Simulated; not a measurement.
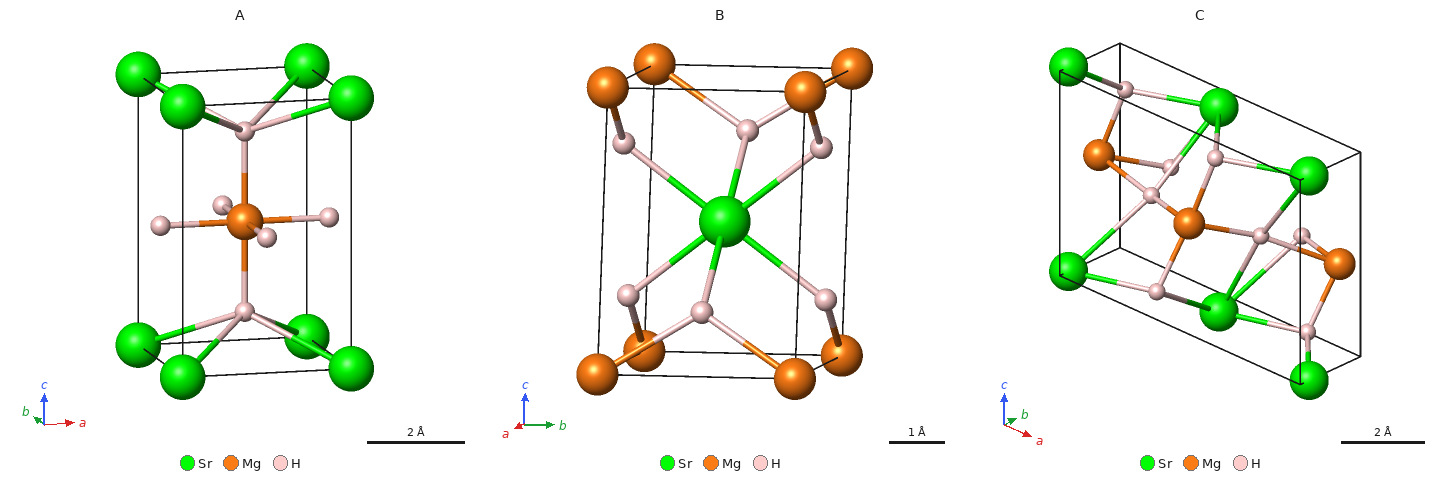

Three structures of SrMgH$_{4}$, each relaxed to rest (conventional cells in solid outline, small ones repeated, each panel with its own scale). Method: DFT, PBEsol, plane waves, PAW, without spin polarisation.

Question: Give the type and space group of each panel.

Answer: A: 6 atoms a cell on a primitive tetragonal lattice, P4/mmm; B: 6 atoms a cell on a primitive monoclinic lattice, P2/m; C: 12 atoms a cell on a base-centred monoclinic lattice, C2.

Question: Rank them by energy, lowest first.

Answer: C, then B (+28 meV/atom) and A (+168 meV/atom), energies at zero smearing.

Question: Collect the results in a table.

Answer:
| panel | structure | E − E(lowest) (meV/atom) | volume (Å³/atom) | gap (eV) |
| --- | --- | --- | --- | --- |
| C | C2 | 0 | 12.2 | 1.29 |
| B | P2/m | 28 | 13.2 | 0.55 |
| A | P4/mmm | 168 | 12.4 | 0.11 |

Some of these may be structure types tried for this composition rather than known phases, and the most stable form need not be among them. Gaps are taken on the k-mesh, the band path or extra points of each run.

Timing: 3 timed runs behind this (PBEsol relaxation; inputs of 6 atoms) needed 8.5 s to 4.2 min of wall time each, on 2 threads of Arm Neoverse V1 or Intel Xeon Platinum 8259CL (Skylake/Cascade Lake). The hosts were shared, so the times are rough. The program was a development build.
